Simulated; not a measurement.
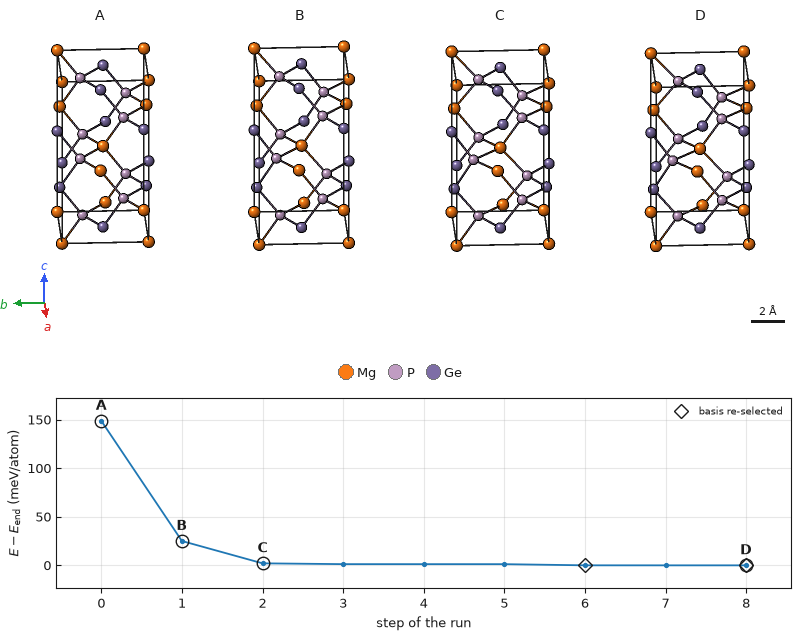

Frames of a relaxation of crystalline MgGeP₂ (a generated structure, set up in I-42d), marked on the history of the run. The picture is a ball-and-stick view of the conventional cell (2 times the calculation's cell), seen from a free direction. Lengths and directions refer to the drawn axes.

These are results of DFT, PBEsol, plane waves, PAW, not measurements.

The input:
```yaml
crystal:
  lattice:
    - [-2.687334563, 2.687334563, 5.3746691259]
    - [2.687334563, -2.687334563, 5.3746691259]
    - [2.687334563, 2.687334563, -5.3746691259]
  atoms:
    - { symbol: Mg, position: [0.0, 0.0, 0.0] }
    - { symbol: P, position: [0.375, 0.375, 0.5] }
    - { symbol: Mg, position: [0.75, 0.25, 0.5] }
    - { symbol: P, position: [0.125, 0.625, 0.0] }
    - { symbol: Ge, position: [0.5, 0.5, 0.0] }
    - { symbol: P, position: [0.875, 0.875, 0.5] }
    - { symbol: Ge, position: [0.25, 0.75, 0.5] }
    - { symbol: P, position: [0.625, 0.125, 0.0] }
kpoints:
  mp_grid: { grid: [6, 6, 6] }
hamiltonian:
  xc: pbesol
scf:
  occupations: { method: fermi_dirac, width: 0.03 }
relax:
  f_tol: 0.01
  cell: {}
  max_steps: 120
output:
  write_density: true
  write_potential: true
  elf: true
  volumetric_format: npy
```

Command:
```bash
dft run input.yaml --threads 4 --pin off --max-ram 4608MiB --backend cpu --events-out ev --progress --plain --runs-dir out
```

> Describe the path.

After 6 accepted moves (8 points after the start) the energy has fallen by 149 meV per atom. The largest force component goes from 1.7 to under 0.0001 eV/Å. Pressure: 10.66 GPa at the start and 0.01 GPa at the end. At 2 points the geometry stayed and the basis and grid were re-selected for the new cell (energy shift of 1.2 meV per atom at most each time). The largest moves relative to the cell, 0.17 Å, are those of P2, P4, P6 and P8. P2 goes along +a. Mg and Ge stay in place. Cell: a = b 5.375 → 5.768 Å (+7.3 %), c 10.749 → 10.551 Å (−1.8 %). Volume +13.0 %. Near-neighbour distances that change, for instance: Mg1–P2 2.327 → 2.535 Å. Among the angles between lasting bonds that change: Mg1–P6–Mg3 109.5° → 100.8°, P2–Mg1–P6 109.5° → 117.3°, Ge5–P6–Ge7 109.5° → 114.0°. The space group stays I-42d (No. 122). Energy changes below include the shifts from bases selected anew. From step 0 to 1: P atoms move most (0.09 Å), volume +8.4 %, energy −124 meV per atom. From step 1 to 2: P atoms move most (0.06 Å), volume +3.7 %, energy −23.0 meV per atom. From step 2 to 8: P atoms move most (0.02 Å), volume +0.5 %, energy −2.1 meV per atom.

| step | E − E(0), meV/atom | largest force component, eV/Å | pressure, GPa | volume, Å³/atom | note |
| --- | --- | --- | --- | --- | --- |
| 0 | 0.00 | 1.7428 | 10.66 | 19.407 |  |
| 1 | -123.73 | 0.6349 | 2.95 | 21.046 |  |
| 2 | -146.72 | 0.1300 | 0.24 | 21.830 |  |
| 3 | -147.56 | 0.0112 | -0.06 | 21.931 |  |
| 4 | -147.58 | 0.0115 | 0.01 | 21.901 |  |
| 5 | -147.58 | 0.0025 | 0.01 | 21.908 |  |
| 6 | -148.77 | 0.0020 | 0.11 | 21.908 | same geometry, new basis |
| 7 | -148.80 | 0.0000 | 0.01 | 21.936 |  |
| 8 | -148.80 | 0.0000 | 0.01 | 21.936 | same geometry, new basis |

Timing: the PBEsol relaxation behind this (8 atoms in its input) took 50 s on 4 threads of Arm Neoverse V1, with a peak memory of 0.6 GiB. The host was shared with other jobs. The program was a development build.
